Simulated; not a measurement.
**CoO: density, localisation and related maps**

The calculation's input:

```
crystal:
  lattice:
    - [2.57052631, 0.0, 0.0]
    - [0.0, 2.57052631, 0.0]
    - [0.0, 0.0, 2.57052631]
  atoms:
    - { symbol: Co, position: [0.0, 0.0, 0.0], spin: 2.0 }
    - { symbol: O, position: [0.5, 0.5, 0.5] }
hamiltonian:
  xc: pbe
  pseudopotentials: { kind: paw }
magnetization:
  spin_polarized: true
kpoints:
  mp_grid: { grid: [7, 7, 7] }
scf:
  occupations: { method: fermi_dirac, width: 0.05 }
output:
  forces: true
  stress: true
  eigenvalues: true
  write_density: true
  write_potential: true
  elf: true
  volumetric_format: npy
relax:
  f_tol: 0.01
  max_steps: 40
```

Run with:

```sh
dft run input.yaml --threads 2 --pin off --max-ram 5632MiB --backend cpu --events-out ev --progress --plain --runs-dir out
```

Below, planes, directions and counts refer to the conventional cell (a = 2.57 Å, b = 2.57 Å, c = 2.57 Å, α = 90.00°, β = 90.00°, γ = 90.00°).

Space group Pm-3m; a generated structure, not necessarily the stable one; built by placing these elements on a known structure type; computed pressure about 12 GPa in this cell; spin-polarised.

Method: Kohn-Sham DFT of a periodic cell, PBE, built-in PAW.

In a PAW calculation such maps are meaningful between the atoms, not at the nuclei.

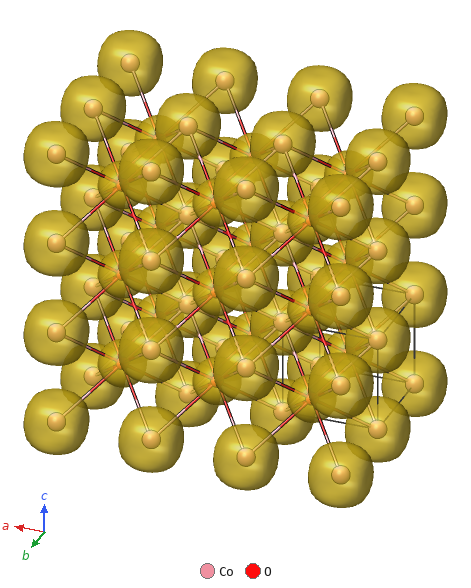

Figure 1. Isosurface of the spin density at +0.15 e/Å³ (yellow), seen at an oblique angle. Sticks mark near contacts.

Question: Describe the spin distribution.

Answer: The largest spin moments sit on Co: +2.5 μB in one cell of 2 atoms, with smaller moments on other sites: O (up to +0.47 μB): parallel main moments, as they must be, since the calculation's own cell holds one magnetic site. The cell of the calculation (2 atoms) carries 3.0 μB of net spin moment.

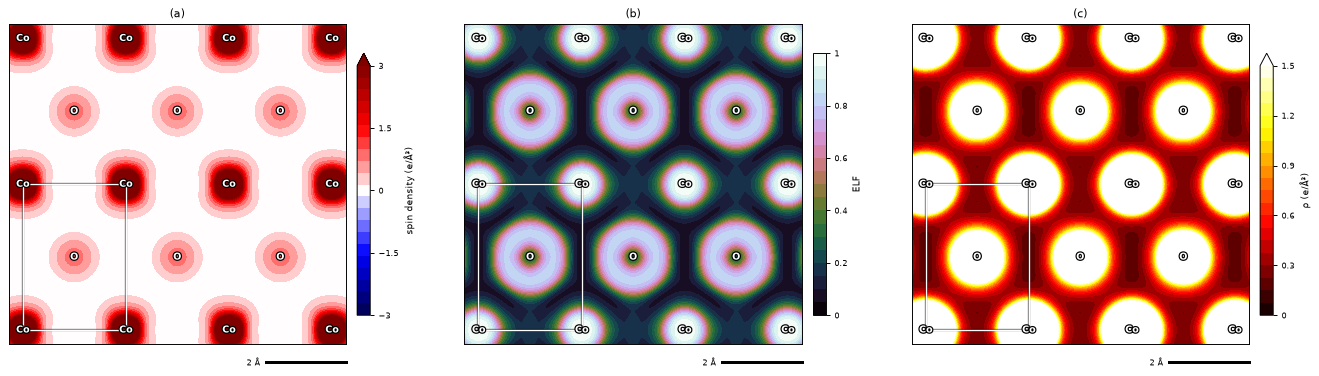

Figure 2. (a) spin density (up minus down); (b) ELF; (c) valence charge density (pseudo) on the (011̄) plane of the conventional cell.

Question: Describe what can be read from this map.

Answer: Atoms in the plane: Co and O. Co–O (2.23 Å): ρ at the midpoint is about 0.36 e/Å³; the ELF peaks at about 0.80 in the valence shell of O, 0.6 Å from its nucleus, and drops to about 0.10 between the two atoms; no shared electron pair shows on this line. Between the atoms the lowest density in this plane is 0.19 e/Å³. The features right at Co lie inside the PAW spheres, where the map follows smoothed inner orbitals and isn't to be read closely.

Question: Metal or insulator at this level of theory?

Answer: It has no gap at the Fermi level in this calculation; for some compounds with open d or f shells that is a failure of the functional, or of the magnetic order tried, and not a property.

Cost: the PBE relaxation behind this (2 atoms in its input) took 1.1 s of wall time on 2 threads of Arm Neoverse V2, with a peak memory of 0.27 GiB. The host was shared, and the program was a development build.
